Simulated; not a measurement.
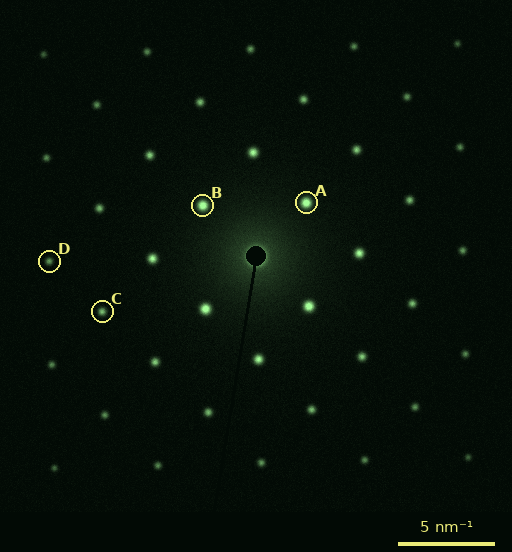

Computed electron diffraction pattern, 200 kV, single scattering only, B = 1 Å². The zone axis points towards the electron source and the pattern is seen from the source side.

TaAs, space group Fm-3m (No. 225), a = 5.206 Å. Structure: the input geometry of an electronic-structure calculation (not necessarily at equilibrium); the starting structure was generated, so it need not be a known form of this composition.

```
Ta As
1.0
     5.20630    0.00000    0.00000
     0.00000    5.20630    0.00000
     0.00000    0.00000    5.20630
Ta As
4 4
Direct
  0.50000 0.00000 0.00000
  0.50000 0.50000 0.50000
  0.00000 0.00000 0.50000
  0.00000 0.50000 0.00000
  0.00000 0.00000 0.00000
  0.00000 0.50000 0.50000
  0.50000 0.00000 0.50000
  0.50000 0.50000 0.00000
```

Spot A is indexed -2 0 0 and spot B 0 -2 0.

Q: Give hkl for C, D.

A: C = −2A + B = 4 -2 0 (d = 1.164 Å). D = −2A + 2B = 4 -4 0 (d = 0.920 Å).

Q: Which zone axis is this?

A: The cross product of A and B is parallel to [001]; every spot obeys hu + kv + lw = 0.

Q: What are the spacings of A and B and the angle between them?

A: d(A) = 2.603 Å, d(B) = 2.603 Å, and the angle is 90.0°.

Time and hardware: the PBEsol single point behind this (2 atoms in its input) took 0.8 s (wall time) on 4 threads (processor not recorded). The command was `dft run input.yaml --threads 4 --pin off --max-ram 4096MiB --backend cpu --events-out ev --progress --plain --runs-dir out`. The program was a development build.
